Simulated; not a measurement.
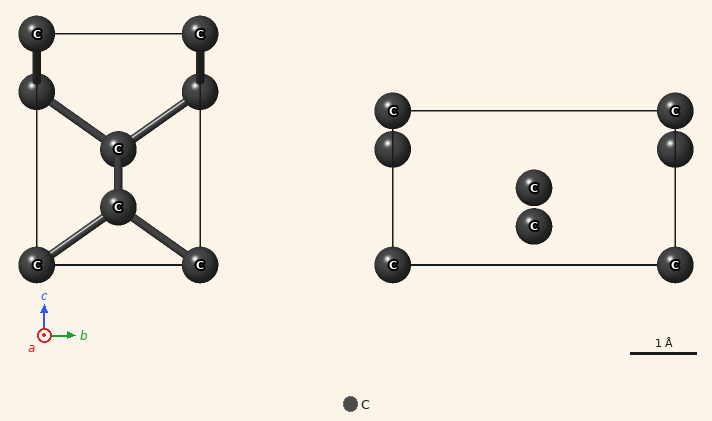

Two geometries of a crystal of C (built on the beta-tin_141 type) (coarse preliminary run), drawn at one scale. One is the start of a relaxation, the other its converged end. Style: ball-and-stick. Shown: the conventional cell (2 times the calculation's cell), along the a axis. Lengths and directions refer to the drawn axes.

Method: DFT PBEsol, scalar-relativistic, plane waves, PAW. Set-up: plane-wave cutoff 420 eV; k-point mesh 8 × 8 × 8; occupations gaussian; smearing width 0.1 eV; no spin polarisation; cell and atoms relaxed; force threshold 0.04 eV/Å; at most 70 steps.

### Which one is relaxed?

The left one is the relaxed one. Case: beta-tin type (I4_1/amd, No. 141). After 21 accepted moves (24 points after the start) the energy has fallen by 4591 meV per atom. All forces vanish by symmetry, so only the cell relaxes. Pressure: −48.41 GPa at the start and 0.04 GPa at the end. At 3 points the geometry stayed and the basis and grid were re-selected for the new cell (energy shift of 135 meV per atom at most each time). No atom moves by more than 0.005 Å relative to the cell. The drawn cell changes as follows: a = b 4.346 → 2.513 Å (−42.2 %), c 2.371 → 3.554 Å (+49.9 %); the volume changes by −49.9 %. Near-neighbour distances that change, for instance: C–C 2.253 → 1.539 Å. New near contacts form: C–C (2.25 → 1.54 Å). The space group (tolerance 0.01 Å) goes from I4_1/amd (No. 141) to Fd-3m (No. 227). The run took about 17 core-seconds on a shared host.
